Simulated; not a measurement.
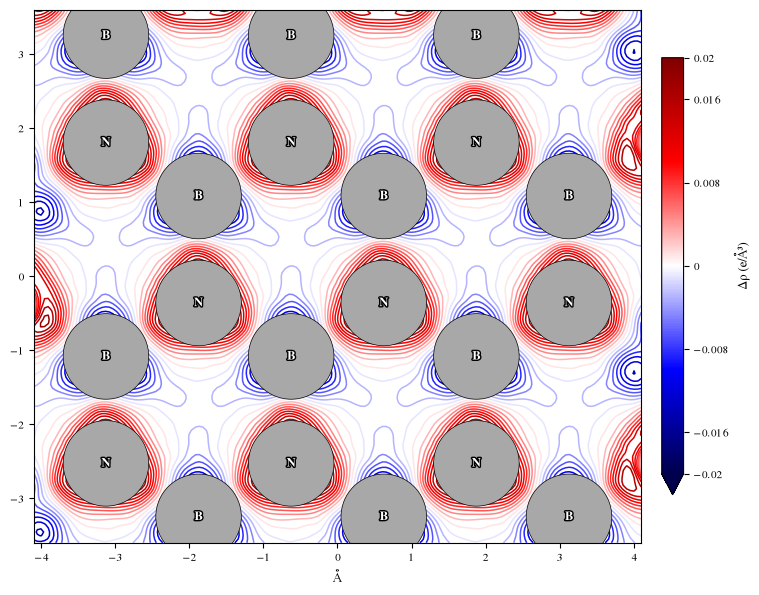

BN. Difference of the valence pseudo-densities of two functionals at the same geometry, on the (001) plane of the calculation cell: r2SCANH less PBE0.

Both computed with an electronic-structure code (plane waves, PAW), on the same k-point mesh. Grey discs cover the atomic cores.

```yaml
crystal:
  lattice:
    - [2.50084, 0.00000, 0.00000]
    - [-1.25042, 2.16579, 0.00000]
    - [0.00000, 0.00000, 6.89312]
  atoms:
    - { symbol: B, position: [0.33333, 0.66667, 0.25000] }
    - { symbol: B, position: [0.66667, 0.33333, 0.75000] }
    - { symbol: N, position: [0.66667, 0.33333, 0.25000] }
    - { symbol: N, position: [0.33333, 0.66667, 0.75000] }
```

> Where does the change of functional move the electrons?

Against PBE0, r2SCANH gives a change of +0.009 e/Å³ at the midpoint of B–N.

Wall times with 4 atoms in the input: r2SCANh single point, 4.2 min; PBE0 single point, 4.7 min. They ran on 2 threads of Intel Xeon at 2.5 GHz (Skylake/Cascade Lake). Each time covers all that its run computed. The hosts were shared, and the program was a development build.
